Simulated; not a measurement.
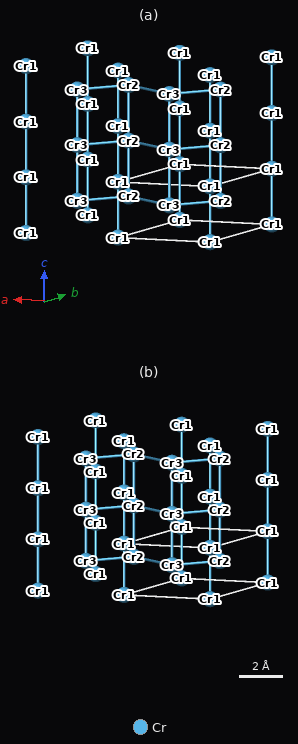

The structure of a crystal of Cr (built on the omega_191 type) (coarse preliminary run) before (top) and after (bottom) a relaxation, at one scale.

Style: ball-and-stick. Shown: the cell of the calculation, repeated 2 × 1 × 3 with one cell outlined, from a free direction.

Case: omega type (P6/mmm, No. 191).

Level of theory: DFT r2SCAN, scalar-relativistic, plane waves, PAW.

Input file:
```yaml
crystal:
  lattice:
    - [4.4123933397, 0.0, 0.0]
    - [-2.2061966698, 3.8212447236, 0.0]
    - [0.0, 0.0, 2.7049889604]
  atoms:
    - { symbol: Cr, position: [0.0, 0.0, 0.0], spin: 3.42 }
    - { symbol: Cr, position: [0.3333333333, 0.6666666667, 0.5], spin: 0.52 }
    - { symbol: Cr, position: [0.6666666667, 0.3333333333, 0.5], spin: 0.52 }
basis:
  ecutwfc: 500
kpoints:
  mp_grid: { grid: [6, 6, 6] }
hamiltonian:
  xc: r2scan
scf:
  occupations: { method: gaussian, width: 0.1 }
  lower_state_search: "off"
output:
  forces: true
  stress: true
  eigenvalues: true
  populations: true
magnetization:
  spin_polarized: true
relax:
  adjacent_minimum: "off"
  f_tol: 0.04
  max_steps: 70
  cell: { stress_tol: 0.4 }
```

### Describe what moved and what it gained.

No atom moves by more than 0.005 Å relative to the cell. Cell: a = b 4.412 → 4.126 Å (−6.5 %), c 2.705 → 2.488 Å (−8.0 %). Volume −19.6 %. Among the contacts that change: Cr1–Cr1 2.705 → 2.488 Å, Cr1–Cr2 2.884 → 2.687 Å, Cr2–Cr3 2.547 → 2.382 Å. The space group stays P6/mmm (No. 191). Over 4 accepted moves (5 points after the start) the energy falls by 280 meV per atom. All forces vanish by symmetry, so only the cell relaxes. Pressure: −25.44 GPa at the start and −0.07 GPa at the end. The SCF was repeated once at an unchanged geometry on a basis and grid sized afresh for the cell, which shifted the energy by 0.7 meV per atom at most. The run took roughly 80 core-seconds on a shared host.

Limits of the set-up: the k-point mesh may be coarse for a cell with partly filled bands.
